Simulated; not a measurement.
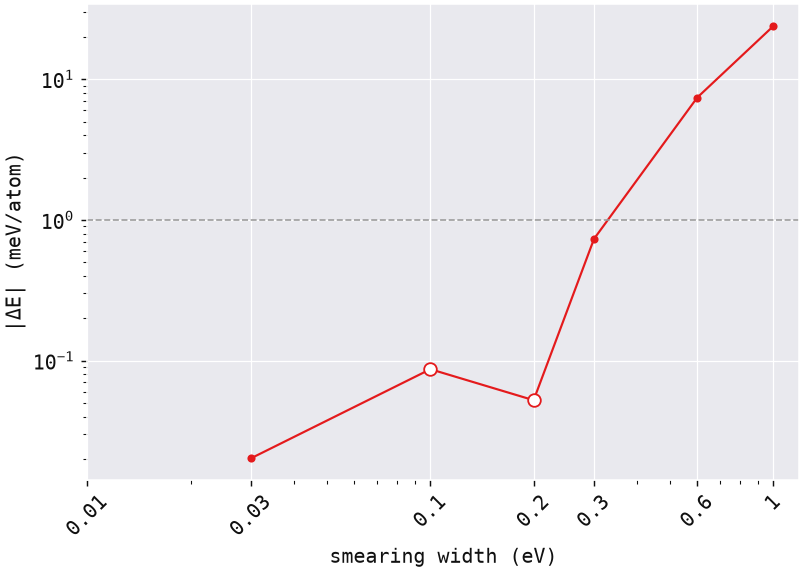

One cell, run at 7 values of the smearing width.
Sb (R-3m, 2 atoms in the cell); the program, DFT, LDA (PW92), plane waves (420 eV) with PAW, scalar-relativistic; 9×9×9 k-mesh, Methfessel–Paxton smearing.
ΔE is the free energy less its value at the smallest setting, 0.01 eV.
Dashed lines or grey bands mark the tolerance: 1 meV/atom.
On logarithmic panels, open markers lie below the reference value and filled ones above.

Question: What is enough for the free energy to 1 meV/atom?

Answer: The free energy is within 1 meV/atom of the smallest setting's value from 0.3 eV down. It is off by 24 meV/atom at 1 eV and 7.4 meV/atom at 0.6 eV.

Cost: 7 timed runs behind this (inputs of 2 atoms) took 3.5 to 5.3 s of wall time each (median 4 s), on 2 threads of Intel Xeon Platinum 8259CL (Skylake/Cascade Lake). The hosts were shared, and the program was a development build.
